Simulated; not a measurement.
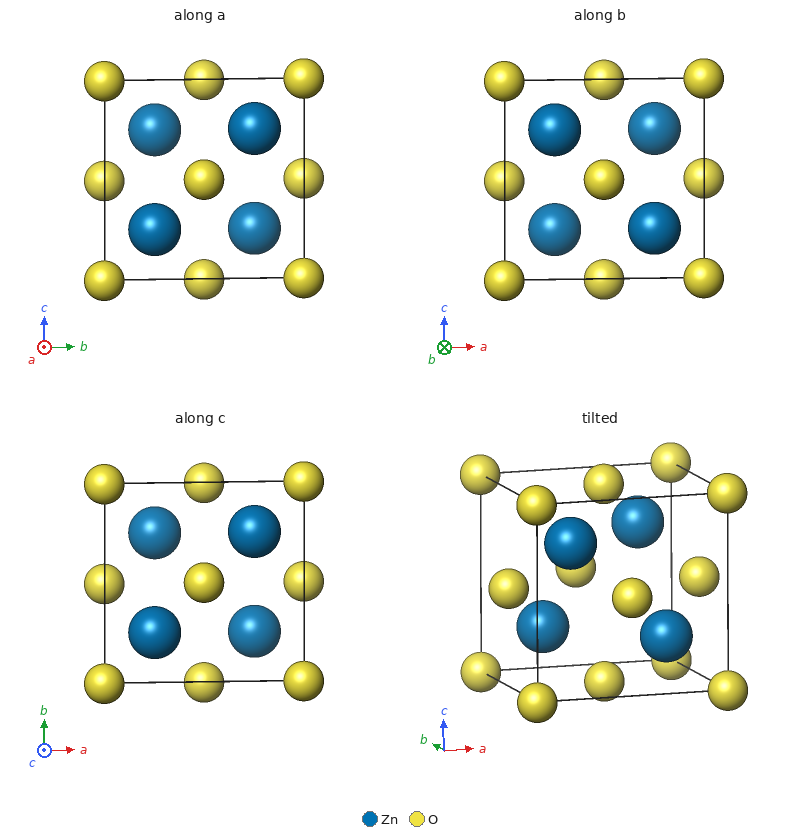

We look at a spheres-only model of the crystal along the a axis, along the b axis, along the c axis and slightly off an axis. Lines trace the edges of the drawn cell (a repeat of the simulation cell).

Lattice parameters: a = 4.584 Å, b = 4.584 Å, c = 4.584 Å, α = 89.22°, β = 89.22°, γ = 89.22°. Put a along x and b in the xy plane.

Q: Reconstruct the structure as a POSCAR file, with free fractional coordinates to two decimals.

A:
```
Zn O
1.0
     4.584    0.000    0.000
     0.063    4.584    0.000
     0.063    0.062    4.583
Zn O
4 4
Direct
  0.75 0.25 0.25
  0.25 0.75 0.25
  0.25 0.25 0.75
  0.75 0.75 0.75
  0.00 0.50 0.50
  0.50 0.00 0.50
  0.50 0.50 0.00
  0.00 0.00 0.00
```

The cell started as a structure type filled with these elements by a generator (whether the compound takes this form wasn't checked). The cell was then strained or its atoms displaced on purpose. A calculation with the program used it as input.

Timing: the r2SCAN single point behind this (2 atoms in its input) took 2.3 s on 4 threads (processor not recorded). The program was a development build.
